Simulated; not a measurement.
```cif
data_structure
_symmetry_space_group_name_H-M 'P 1'
_symmetry_Int_Tables_number 1
_cell_length_a 3.4764
_cell_length_b 3.4764
_cell_length_c 18.9312
_cell_angle_alpha 90.000
_cell_angle_beta 90.000
_cell_angle_gamma 120.000
_cell_volume 198.14
loop_
_atom_site_label
_atom_site_type_symbol
_atom_site_fract_x
_atom_site_fract_y
_atom_site_fract_z
_atom_site_occupancy
Cu1 Cu 0.33333 0.66667 0.16667 1
Cu2 Cu 0.00000 0.00000 0.50000 1
Cu3 Cu 0.66667 0.33333 0.83333 1
Sm1 Sm 0.00000 0.00000 0.00000 1
Sm2 Sm 0.66667 0.33333 0.33333 1
Sm3 Sm 0.33333 0.66667 0.66667 1
O1 O 0.00000 0.00000 0.26670 1
O2 O 0.66667 0.33333 0.60003 1
O3 O 0.33333 0.66667 0.93337 1
O4 O 0.66667 0.33333 0.06663 1
O5 O 0.33333 0.66667 0.39997 1
O6 O 0.00000 0.00000 0.73330 1
```

Space group R-3m; started from the NaFeO2 prototype; computed pressure about −6 GPa in this cell; the SCF solution may not be the lowest one; Hubbard U of 7 eV on Sm f only; spin-polarised.

Method: DFT PBE+U, scalar-relativistic, plane waves, PAW.

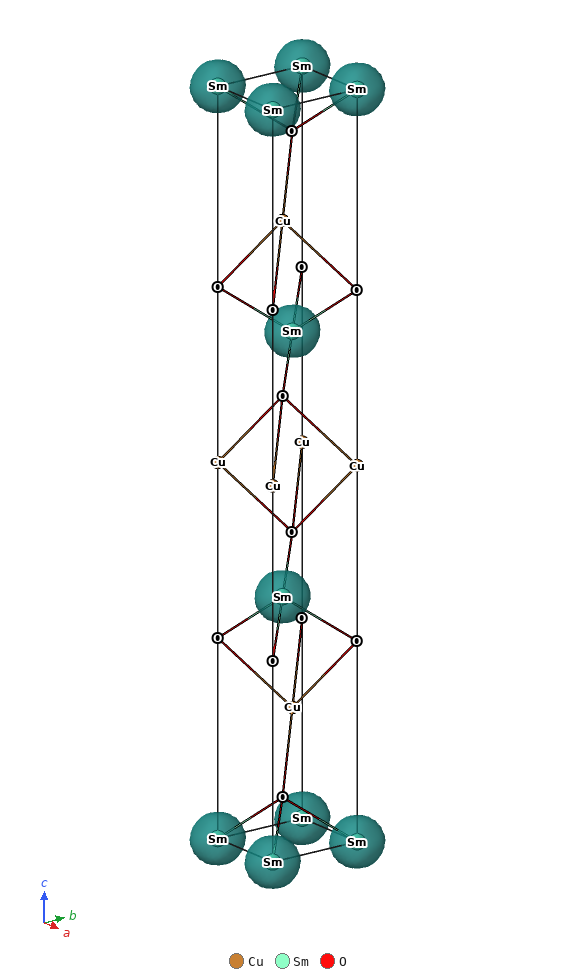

SmCuO$_{2}$. Isosurface of the spin density (up minus down) at +1 e/Å³ (teal), seen slightly off an axis. Sticks mark near contacts.

In a PAW calculation such maps are meaningful between the atoms, not at the nuclei.

### Where is the spin, and how is it ordered?

The largest spin moments sit on Sm: +4.9 μB (×3) in one cell of 12 atoms: parallel main moments, as the calculation's own cell holds one site of this kind. The cell of the calculation (4 atoms) carries 5.0 μB of net spin moment.

Timing: the PBE+U single point behind this (4 atoms in its input) needed 91 s (wall time) on 4 threads of Arm Neoverse V1, with a peak memory of 3.3 GiB. The command was `dft run input.yaml --threads 4 --pin off --max-ram 9216MiB --backend cpu --events-out ev --progress --plain --runs-dir out`. The host was shared with other jobs. The program was a development build.
